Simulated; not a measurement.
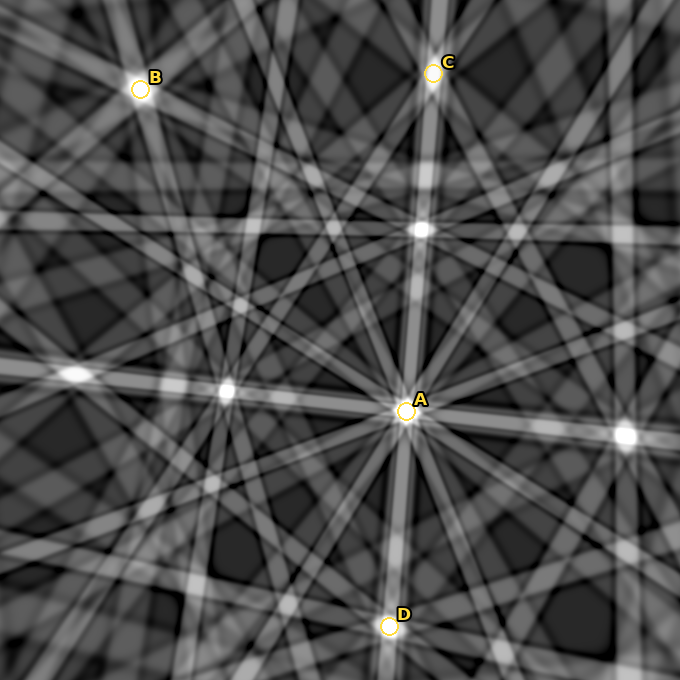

Simulated Kikuchi (electron backscatter) pattern at 30 kV: kinematic bands of width 2θ(Bragg) in gnomonic projection, seen from the camera side; the frame spans ±42° from its centre. Crystal: Cu, space group Pm-3n (No. 223), a = 4.671 Å. Structure: the input geometry of an electronic-structure calculation (not necessarily at equilibrium); the starting structure was generated, so it need not be a known form of this composition.

Pole A is [001] and pole B is [1-11].

Index the poles C and D.

C is [0-11], 45.0° from A and 35.3° from B. D is [012], 26.6° from A and 75.0° from B.

Which band joins A and C, and how wide is it?

It comes from the planes common to both zones. The strongest order is 4 0 0 with d = 1.168 Å, so the band is 2θ = 3.4° wide (λ = 0.0698 Å). Other orders of the same planes (2 0 0) lie on the same centre line with other widths.

Time and hardware: the run behind this (8 atoms in its input) took 2.5 s on 4 threads of Arm Neoverse V1, with a peak memory of 0.52 GiB. The host was shared, and the program was a development build.
